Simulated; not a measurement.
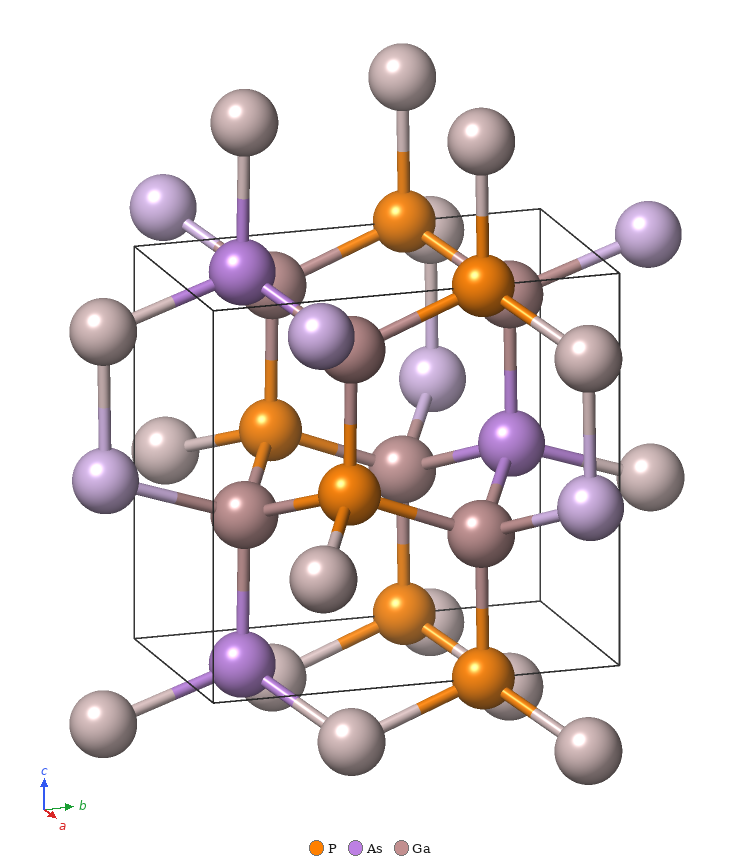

An orthographic ball-and-stick view of the structure, slightly off an axis. One conventional unit cell is framed, with atoms on its boundary repeated. Every bond is drawn to its end, so some atoms lie outside the box, in fainter colours.

Ga$_{2}$AsP, space group Pmc2_1 (No. 26), a = 3.92 Å, b = 6.78 Å, c = 6.46 Å, α = 90.00°, β = 90.00°, γ = 90.00°.

Method used: DFT, HSE06, plane waves, PAW. It ran with plane waves to 420 eV, the zone sampled with 4×2×2 points, no spin polarisation.

How large a gap does the method give, if there is one?

Answer. A semiconductor at this level, with a gap of 1.77 eV, direct.

What is the pressure at this volume?

Answer. The computed pressure is 0.6 GPa (compressed: it would expand). The stress isn't hydrostatic: its largest component is 1.2 GPa in size.

The initial geometry was a structure type filled with these elements by a generator (whether the compound takes this form wasn't checked). Earlier steps of the study may have refined or changed the cell and positions. It went into a calculation with the program.

Cost: the HSE06 single point behind this (8 atoms in its input) needed 58 s (wall time) on one NVIDIA H100 GPU, with 2 threads of AMD EPYC 7R13 (Zen 3). The host was shared, and the program was a development build.
